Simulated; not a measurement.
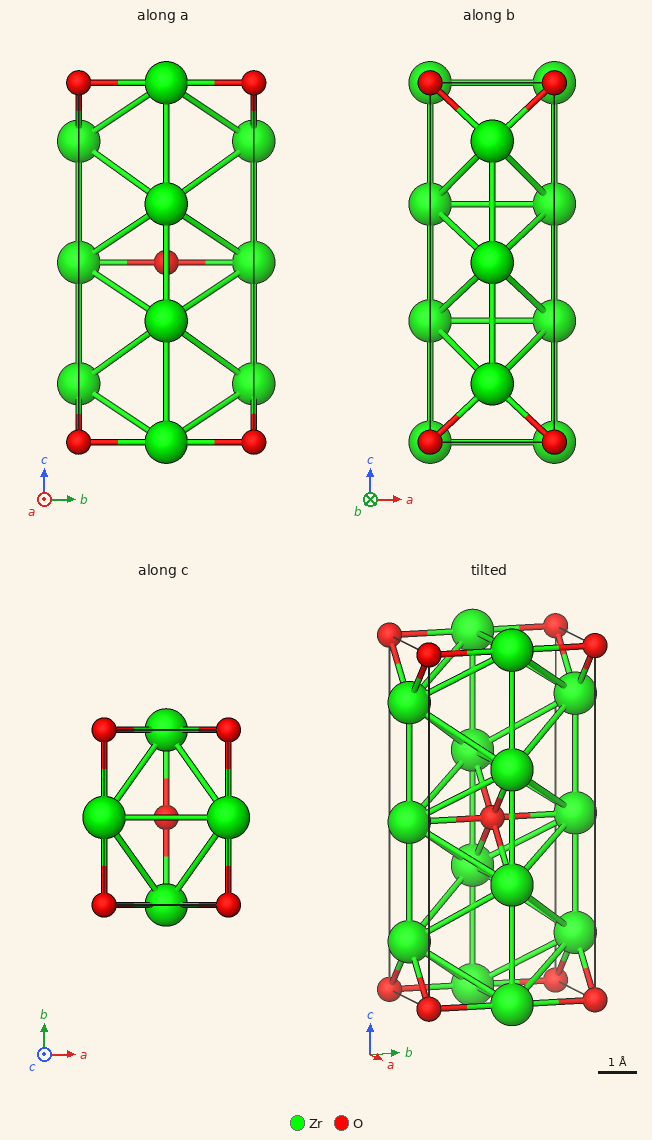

An orthographic ball-and-stick view of the structure, along the a axis, along the b axis, along the c axis and slightly off an axis. The frame is the conventional unit cell; atoms at its boundary are shown with their periodic copies.

Lattice parameters: a = 3.286 Å, b = 4.628 Å, c = 9.499 Å, α = 90.00°, β = 90.00°, γ = 90.00°. Put a along x and b in the xy plane.

Q: Express the structure as a POSCAR file, with free fractional coordinates to two decimals.

A:
```
Zr O
1.0
     3.286    0.000    0.000
     0.000    4.628    0.000
     0.000    0.000    9.499
Zr O
6 2
Direct
  0.00 0.50 0.66
  0.50 0.00 0.84
  0.00 0.50 0.00
  0.50 0.00 0.16
  0.00 0.50 0.34
  0.50 0.00 0.50
  0.00 0.00 0.00
  0.50 0.50 0.50
```

Its origin is a random cell made by a generator, so it need not be a real form of the compound. Earlier steps of the study may have refined or changed the cell and positions. The program was used for an electronic-structure calculation on it.

Timing: the PBE single point behind this (4 atoms in its input) took 4 min on one thread of Arm Neoverse V2, with a peak memory of 2.2 GiB. Command: `dft run input.yaml --threads 1 --pin off --max-ram 2560MiB --backend cpu --events-out ev --progress --plain --runs-dir out`. The host was shared, and the program was a development build.
